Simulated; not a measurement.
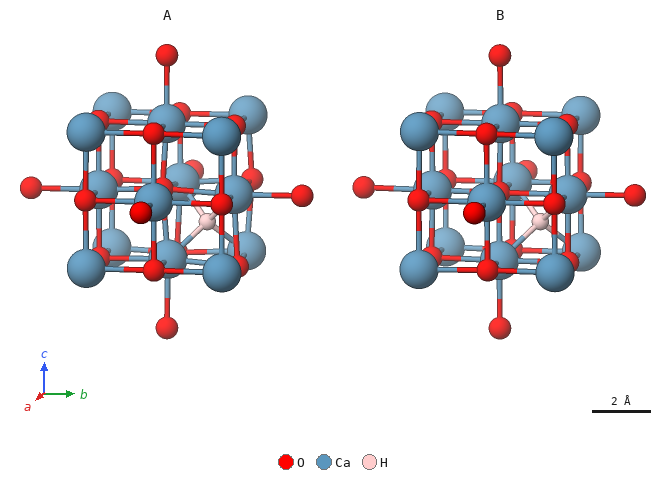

Two geometries of a defect cell of composition O32Ca32H (cell charge −1), drawn at one scale. One is the start of a relaxation, the other its converged end. A ball-and-stick model of the atoms within 5.0 Å of the atom that moves most (axes of the cell of the calculation (origin shifted)), seen slightly off an axis.

All numbers below come from DFT, PBEsol, PAW, plane waves. Settings: plane-wave cutoff 420 eV; k-point mesh 1 × 1 × 1; mesh shifted by (0.25, 0.25, 0.25); no spin polarisation; atoms relaxed in a fixed cell; force threshold 0.03 eV/Å; at most 80 steps.

### Which of the two is the end point?

Structure A is the relaxed one. The atom that moves furthest is an O atom (0.23 Å roughly along [1 −1 1]). Largest moves by element: O 0.23 Å, Ca 0.09 Å, H 0.01 Å. The cell stays as it was. Near-neighbour distances that change, for instance: Ca–O 2.415 → 2.269 Å, Ca–Ca 3.415 → 3.283 Å, Ca–O 2.371 → 2.493 Å, Ca–O 2.388 → 2.268 Å. Among the angles between lasting bonds that change: Ca–O–Ca 179.0° → 170.4°, Ca–O–Ca 90.7° → 82.4°, Ca–O–Ca 89.9° → 82.4°. After 3 geometry steps the energy has fallen by 1.392 eV per cell of the calculation. Largest force component: 1.4 eV/Å at the start, 0.015 eV/Å at the end.

Limits of the set-up: the cell is charged, on a uniform background, and energies carry no finite-size correction.

Run time: the PBEsol relaxation behind this (65 atoms in its input) took 4.7 s of wall time on one NVIDIA GB300 GPU, with 8 threads of Arm Neoverse V2. Command: `dft run in.yaml --threads 8 --pin off --max-ram 118750MiB --runs-dir r --events-out ev --progress --plain --backend cuda --devices 0,`. The host was shared with other jobs. The program was a development build.
